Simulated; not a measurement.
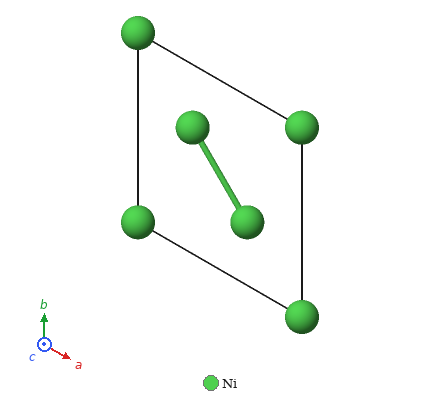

Ni (P6/mmm, No. 191): coordinates from a relaxation with DFT, PBE, plane waves (420 eV) with PAW, scalar-relativistic; the starting structure was generated, so it need not be a known form of this composition.

```cif
data_structure
_symmetry_space_group_name_H-M 'P 1'
_symmetry_Int_Tables_number 1
_cell_length_a 3.9910
_cell_length_b 3.9910
_cell_length_c 2.4185
_cell_angle_alpha 90.000
_cell_angle_beta 90.000
_cell_angle_gamma 120.000
_cell_volume 33.36
loop_
_atom_site_label
_atom_site_type_symbol
_atom_site_fract_x
_atom_site_fract_y
_atom_site_fract_z
_atom_site_occupancy
Ni1 Ni 0.00000 0.00000 0.00000 1
Ni2 Ni 0.33333 0.66667 0.50000 1
Ni3 Ni 0.66667 0.33333 0.50000 1
```

### What will a dark-field STEM-like image along [001] show? Simulated incoherent Z contrast: every atom adds Z^1.7 spread by a probe of 1.30 Å full width; channelling and multiple scattering are left out.

The columns repeat on a hexagonal net with a repeat of 2.30 Å (plane group p6mm). All columns are alike (Ni). The shortest distance between visible columns is 2.30 Å in projection. Along the beam the structure repeats every 2.42 Å (by the cell; the image doesn't show it).

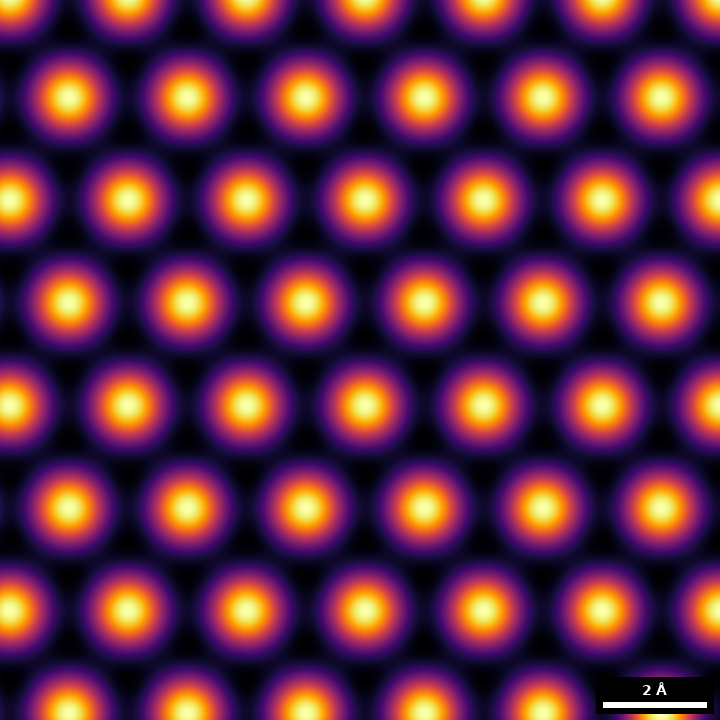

The simulated image.

Time and hardware: the PBE relaxation behind this (3 atoms in its input) needed 2.1 min (wall time) on one thread of Intel Xeon Platinum 8259CL (Skylake/Cascade Lake). The command was `dft run input.yaml --threads 1 --pin off --max-ram 3584MiB --backend cpu --events-out ev --progress --plain --runs-dir out`. The host was shared, and the program was a development build.
